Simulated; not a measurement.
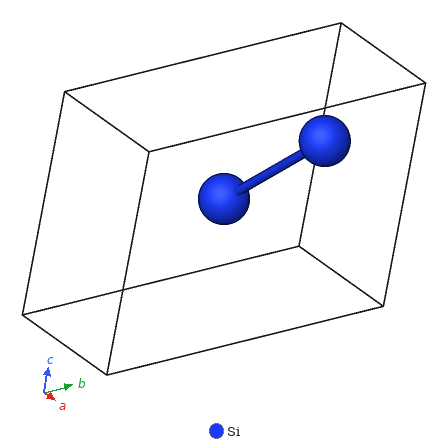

System: Si, space group Fd-3m (No. 227). The picture shows the cell.

The given structure:
```yaml
crystal:
  lattice:
    - [0.00000, 2.73510, 2.73510]
    - [2.73510, 0.00000, 2.73510]
    - [2.73510, 2.73510, 0.00000]
  atoms:
    - { symbol: Si, position: [0.75000, 0.75000, 0.75000] }
    - { symbol: Si, position: [0.50000, 0.50000, 0.50000] }
```

Computed with an electronic-structure code: harmonic phonon frequencies at the irreducible points of a q mesh with atoms at rest in the given cell, q in fractions of the reciprocal cell vectors, no long-range term at q = 0, imaginary frequencies are negative, the first points where there are many; plane waves with PAW datasets. Level: PBE, no spin polarisation.

wave cutoff 420 eV; k mesh 8×8×8; occupations fixed; pressure 0 GPa; phonon method linear response; q mesh 4×4×4.

Describe the result: the phonon frequencies at several wave vectors (in fractions of the reciprocal vectors of the given cell).

No frequency is imaginary, so the structure is stable to these displacements at the wave vectors computed. The highest mode among the wave vectors computed lies at 502.9 cm⁻¹, at (0 0 0).

```tsv
at	frequency (cm⁻¹)
(0 0 0)	0.0
(0 0 0)	0.0
(0 0 0)	0.0
(0 0 0)	502.9
(0 0 0)	502.9
(0 0 0)	502.9
(0 0 0.25)	94.6
(0 0 0.25)	94.6
(0 0 0.25)	225.2
(0 0 0.25)	474.2
(0 0 0.25)	483.7
(0 0 0.25)	483.7
(0 0 -0.5)	110.8
(0 0 -0.5)	110.8
(0 0 -0.5)	370.4
(0 0 -0.5)	399.1
(0 0 -0.5)	476.8
(0 0 -0.5)	476.8
(0 0.25 0.25)	126.7
(0 0.25 0.25)	126.7
(0 0.25 0.25)	235.5
(0 0.25 0.25)	461.5
(0 0.25 0.25)	461.5
(0 0.25 0.25)	482.2
(0 0.25 -0.5)	141.3
(0 0.25 -0.5)	196.2
(0 0.25 -0.5)	312.4
(0 0.25 -0.5)	402.7
(0 0.25 -0.5)	453.4
(0 0.25 -0.5)	467.0
(0 0.25 -0.25)	137.2
(0 0.25 -0.25)	192.8
(0 0.25 -0.25)	277.2
(0 0.25 -0.25)	409.2
(0 0.25 -0.25)	461.0
(0 0.25 -0.25)	475.4
(0 -0.5 -0.5)	146.0
(0 -0.5 -0.5)	146.0
(0 -0.5 -0.5)	400.8
(0 -0.5 -0.5)	400.8
(0 -0.5 -0.5)	446.1
(0 -0.5 -0.5)	446.1
(0.25 -0.5 -0.25)	201.0
(0.25 -0.5 -0.25)	201.0
(0.25 -0.5 -0.25)	344.7
(0.25 -0.5 -0.25)	344.7
(0.25 -0.5 -0.25)	452.4
(0.25 -0.5 -0.25)	452.4
```

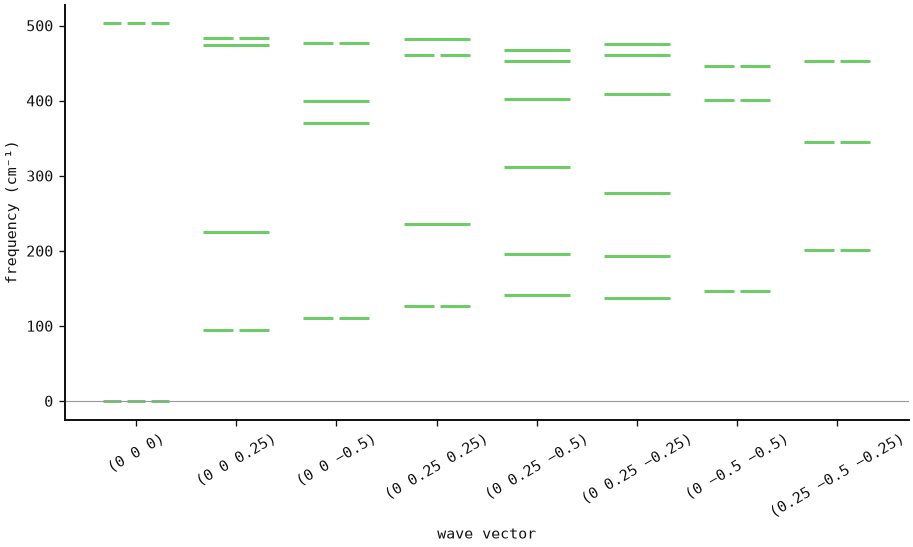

Imaginary frequencies are drawn as negative.

Limits of the calculation: a crossing between the sampled k points may be missed; response not fully shown to be converged on the k mesh.

The PBE phonon run behind this needed 69 s of wall time on one thread of Intel Xeon at 2.7 GHz, with a peak memory of 0.72 GiB. The command was `dft run input.yaml --threads 1 --pin off --max-ram 2560MiB --backend cpu --events-out ev --progress --plain --runs-dir out`. The host was shared, and the program was a development build.
